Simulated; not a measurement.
System: wurtzite LiF, space group P6_3mc (No. 186), 4 atoms in the cell, relaxed with r2SCAN; a = 3.081 Å, c = 4.785 Å (hexagonal axes). Starting point: PBE, built-in PAW set, no spin polarisation, no spin-orbit coupling, 6×6×4 k mesh, 420 eV cutoff, fixed occupations. Many-body step: G0W0 with empty bands 63, screening cutoff 80 eV and frequency treatment contour deformation.

In PBE the smallest gap over these k points is 7.85 eV, with direct gaps of 7.85 eV at Γ, 9.92 eV at A and 11.69 eV at M.

> What does G0W0 give?

Over the k points that were corrected, the smallest gap goes from 7.85 eV in PBE (direct at Γ) to 11.87 eV in G0W0 (direct at Γ), a change of +4.02 eV (+51 %). Counted from the valence top, the lowest empty level moves by +4.02 eV at Γ, +4.32 eV at A and +4.46 eV at M; over the 19 points that were corrected the shifts run from +4.02 to +4.51 eV: a spread of 0.49 eV on a mean of 4.33 eV, so one scissor shift describes this level only roughly. The top filled level also moves against the valence top, by −0.13 eV at L. The quasiparticle weight (renormalisation factor) lies between 0.82 and 0.90 for the top filled and first empty levels.

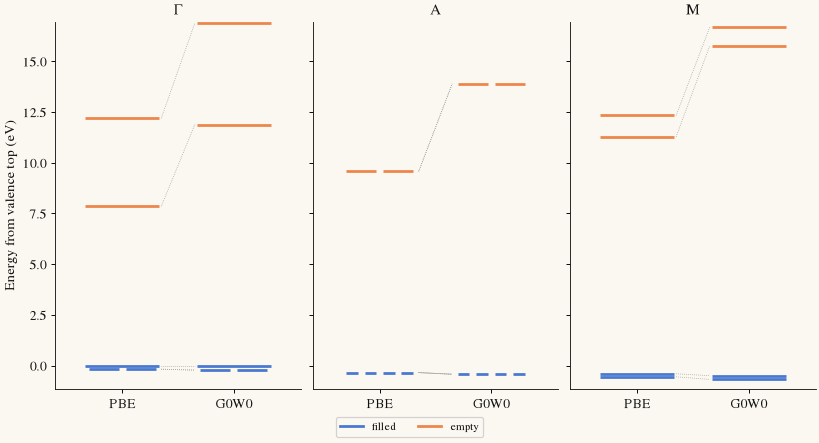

Levels at Γ, A and M in PBE and in G0W0, each set counted from its own valence top. Degenerate partners of corrected states are drawn at the same energy.

```
k point  PBE direct gap (eV)  G0W0 direct gap (eV)
      Γ                 7.85                 11.87
      A                 9.92                 14.31
      M                11.69                 16.24
```

The usual form of LiF is rocksalt. Bands, cutoffs and mesh are finite, so these values aren't at the basis limit.

Timing: the run behind this (4 atoms in its input) took 25 s of wall time on 2 threads of Arm Neoverse V1, with a peak memory of 0.31 GiB. Command: `dft run input.yaml --threads 2 --pin off --max-ram 3686MiB --backend cpu --events-out ev --progress --plain --runs-dir out`. The host was shared with other jobs. The program was a development build.
